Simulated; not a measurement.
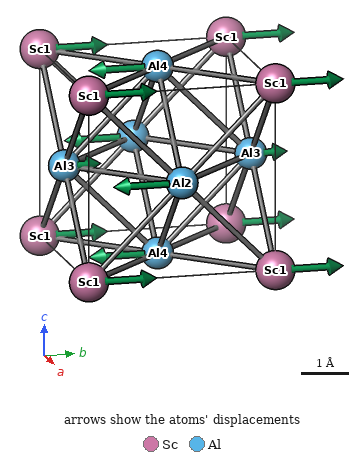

One vibrational mode of crystalline ScAl3 (a generated structure) at the zone centre. The green arrows are the displacements of the atoms (eigenvector over the root of the mass), of arbitrary overall length and sign. A ball-and-stick model of the cell of the calculation, seen slightly off an axis.

Computed with an electronic-structure code, DFT PBE, scalar-relativistic, plane waves, PAW. Settings: plane-wave cutoff 420 eV; k-point mesh 12 × 12 × 12; occupations fermi dirac; smearing width 0.15 eV; no spin polarisation.

The frequencies depend somewhat on the k-mesh and the smearing.

Q: Describe the mode and give its frequency.

A: This is the T₁u mode (triply degenerate; one member of the set is drawn) at 9.8 THz, the highest optical level, infrared-active by symmetry. All motion is along b; the kinetic energy is shared as Al 60 %, Sc 40 %. In this calculation the crystal has no gap, so free carriers would screen its infrared response.

Run time: a run of the PBE phonon calculation behind this took 11 min of wall time on one thread of Intel Xeon Platinum 8259CL (Skylake/Cascade Lake), with a peak memory of 1.2 GiB. The host was shared, so the time is rough. The program was a development build.
